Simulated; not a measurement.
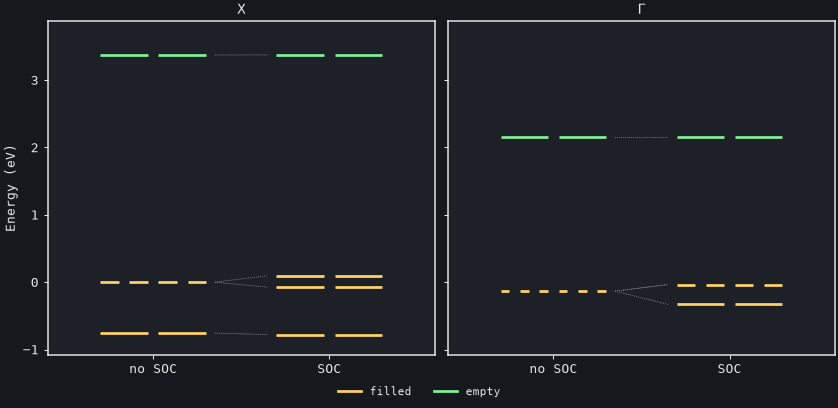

Levels at X and Γ, each bar one state with spin counted. Zero is the valence top without spin-orbit coupling, and the two sets are aligned on the mean of the six top valence states at X.

System: antifluorite-type K₂Se, space group Fm-3m (No. 225), 3 atoms in the primitive cell, relaxed with r2SCAN; cubic a = 7.681 Å. Run without spin-orbit coupling: PBE, built-in PAW set, 6×6×6 k mesh, 420 eV cutoff, Fermi-Dirac smearing of 0.02 eV. Run with it: PBE, built-in PAW set, 6×6×6 k mesh, 420 eV cutoff, fixed occupations. Neither carries moments.

How does spin-orbit coupling change the valence top at X?

Without it a twofold level lies 0.756 eV above a single one. The coupling mixes them into three pairs, the lower two 0.170 and 0.874 eV under the top one.

What happens to the direct gaps?

The vertical gap goes from 3.37 to 3.28 eV at X and from 2.28 to 2.18 eV at Γ.

And the smallest gap over all k points computed?

It narrows from 2.15 eV (valence top at X, conduction bottom at Γ) to 2.06 eV.

LDA, GGA and most meta-GGA functionals understate gaps. The cell was built by a generator and needn't be a form met in nature.

Time and hardware: of two timed runs behind this (inputs of 3 atoms), the shorter needed 2.9 s of wall time and the longer 12 s, on 2 threads of Arm Neoverse V1. Of these: PBE band structure, 2.9 s. Launch command: `dft run input.yaml --threads 2 --pin off --max-ram 2211MiB --backend cpu --events-out ev --progress --plain --runs-dir out`. The hosts were shared, and the program was a development build.
